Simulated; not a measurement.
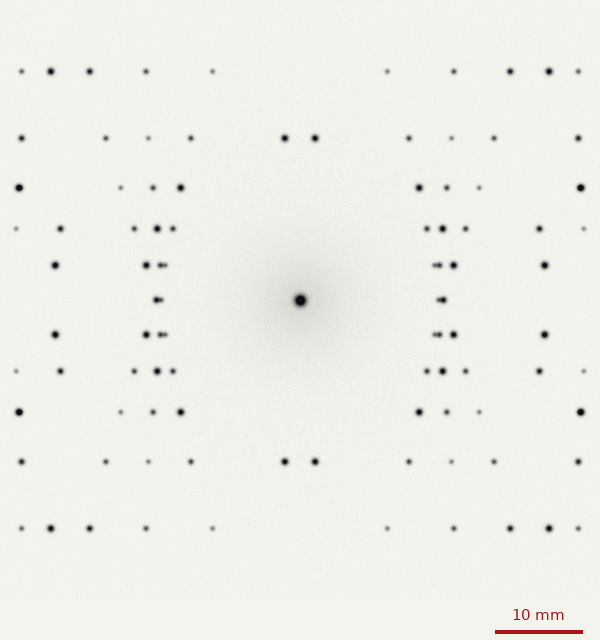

Simulated X-ray rotation photograph: Cu Kα radiation (λ = 1.5418 Å), cylindrical film of radius 30.0 mm unrolled, rotation axis vertical and normal to the beam, kinematic intensities without Lorentz or polarisation factors, the film spanning ±63° about the beam; spots down to d = 1.37 Å.

What lattice repeat along the rotation axis do the layer lines give?

The first layer line lies 4.0 mm from the equator, so tan ν = 0.133, sin ν = 0.132 and the period is λ/sin ν = 11.70 Å. Further lines follow at 8.2, 12.9, 18.6, 26.3 mm.

The crystal is Sn, space group P6_3/mmc (No. 194), a = 3.389 Å, c = 11.198 Å (hexagonal axes). Structure: the input geometry of an electronic-structure calculation (not necessarily at equilibrium); the starting structure was generated, so it need not be a known form of this composition.

About which axis was it rotated?

About [101] (or an equivalent direction), whose length in the conventional cell is 11.700 Å.

The calculation behind this (4 atoms in its input) took 20 s (wall time) on one thread of Intel Xeon Platinum 8259CL (Skylake/Cascade Lake). The host was shared with other jobs. The program was a development build.
